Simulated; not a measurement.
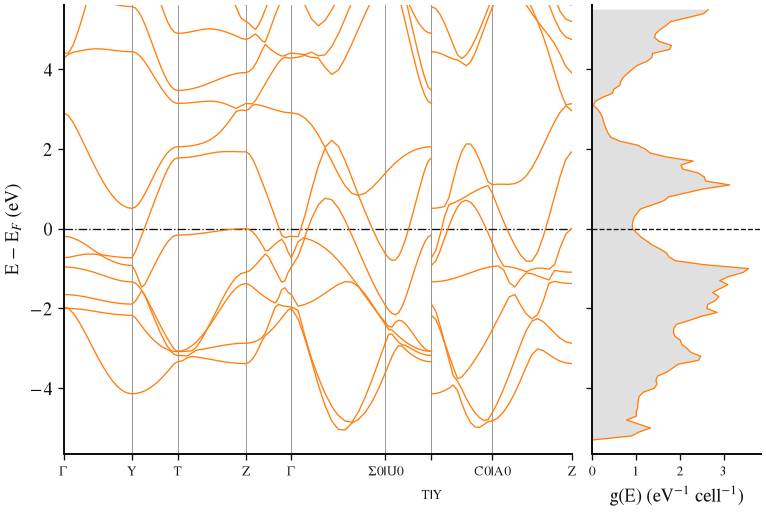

Band structure and density of states. Energies are counted from the Fermi level.

Q: Which system does the plot belong to?
A. Cu, space group I4/mmm (No. 139), 1 atom in the cell; LDA
B. ZrGe, space group Fm-3m, 2 atoms in the cell; PBEsol
C. SnSe$_{2}$, space group Fmmm, 3 atoms in the cell; PBE

A: C. A metal: 2 bands cross the Fermi level along this path. The density of states at the Fermi level is about 0.98 per eV and cell (mean within 0.25 eV), or 0.33 per atom.

Level of theory: DFT PBE, scalar-relativistic, plane waves, PAW, no spin polarisation, 14×14×14 k mesh, 420 eV cutoff.

The structure is an invented one, so it need not be a known or stable phase.

Run times: 3 timed runs behind this needed 26 s to 2.5 min of wall time each, on one thread of Arm Neoverse V2. The hosts were shared with other jobs. The program was a development build.
